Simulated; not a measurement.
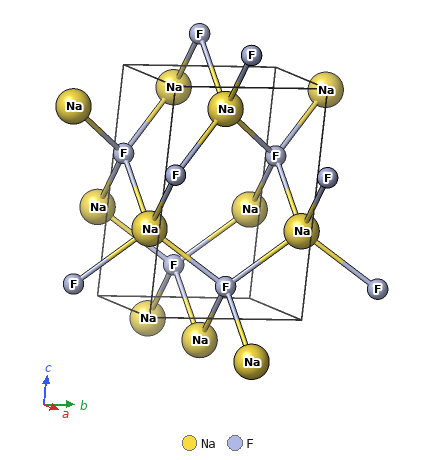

Ball-and-stick drawing of the structure, looking slightly off an axis. The edges of the cell (the run's own, in a reduced setting) are marked. Outside the box, the atoms bonded to those within are drawn.

```
CELL_PARAMETERS angstrom
3.30038 0.00000 0.00000
1.65019 3.17454 0.00000
1.65019 0.00000 5.74238
ATOMIC_POSITIONS crystal
Na 0.81649 0.00000 0.36701
Na 0.56649 0.50000 0.86701
F 0.18350 0.00000 0.63299
F 0.93350 0.50000 0.13299
```

Setup: DFT PBE, scalar-relativistic, plane waves, PAW; plane waves to 420 eV, k-points about 0.28 Å⁻¹ apart, Gaussian smearing of 0.02 eV, no spin polarisation.

### What net charge does each kind of atom have (Bader)?

Na +0.88 e; F -0.88 e.

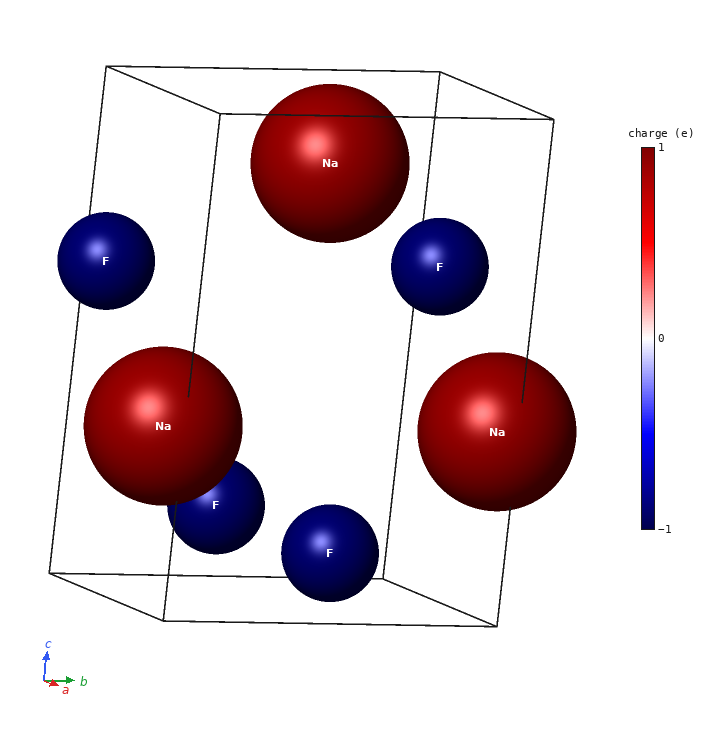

The atoms coloured by those charges.

It goes back to a structure type filled with these elements by a generator (whether the compound takes this form wasn't checked). Earlier steps of the study may have refined or changed the cell and positions. The program was used for an electronic-structure calculation on it.

Timing: the PBE single point behind this (4 atoms in its input) needed 70 s (wall time) on one thread of Arm Neoverse V2, with a peak memory of 0.49 GiB. The command was `dft run input.yaml --threads 1 --pin off --max-ram 3072MiB --backend cpu --events-out ev --progress --plain --runs-dir out`. The host was shared, and the program was a development build.
